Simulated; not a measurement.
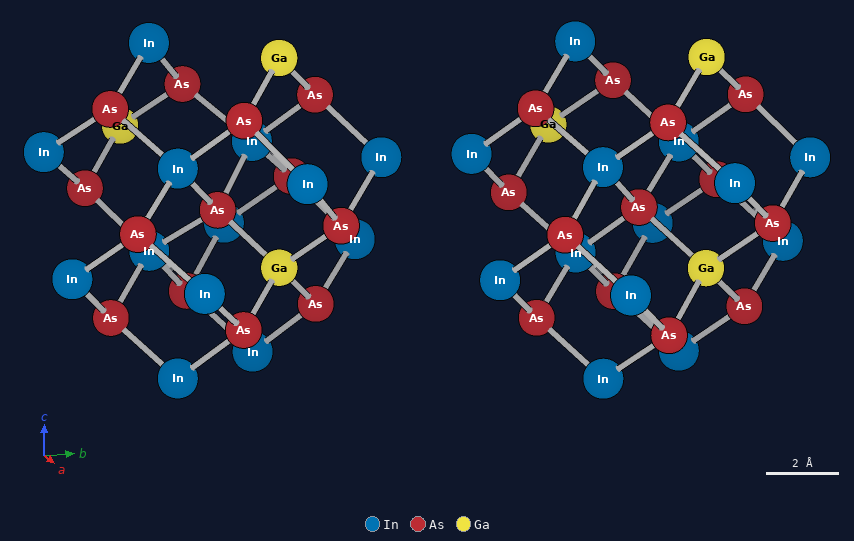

Two geometries of crystalline In₂₈As₃₂Ga₄ (a generated structure, set up in P1), drawn at one scale. One is the start of a relaxation, the other its converged end. Style: ball-and-stick. Shown: the atoms within 5.8 Å of the atom that moves most (axes of the cell of the calculation (origin shifted)), slightly off an axis.

The calculation used DFT, PBEsol, PAW, plane waves. Settings: plane-wave cutoff 420 eV; k-point mesh 1 × 1 × 1; mesh shifted by (0.25, 0.25, 0.25); no spin polarisation; cell relaxed at fixed shape; force threshold 0.03 eV/Å; at most 80 steps.

Q: Which one is relaxed?

A: The left one is the relaxed one. Over 6 geometry steps the energy falls by 22.5 meV per atom. Largest force component: 1 eV/Å at the start, 0.0021 eV/Å at the end. The pressure goes from 0.28 to 0.00 GPa. An As atom moves most relative to the cell: 0.18 Å along [1 2 −1]. Largest moves by element: As 0.18 Å, In 0.09 Å, Ga 0.05 Å. The volume changes by −0.2 %, with a = b = c 12.072 → 12.063 Å (−0.1 %). Some distances before and after: As–Ga 2.652 → 2.476 Å, As–Ga 2.627 → 2.473 Å, As–Ga 2.598 → 2.474 Å, As–Ga 2.549 → 2.473 Å. Bond angles that change, for instance: In–As–Ga 107.8° → 112.9°, In–As–In 112.1° → 107.4°, As–In–As 110.5° → 106.7°. Within 0.06 Å the space group is P1 at the start and P-42c at the end; at a tighter tolerance it can be lower. The run took 14 s on 1 × NVIDIA GB300 Max-Q with 8 threads of Arm Neoverse-V2, peak memory 2.3 GiB.
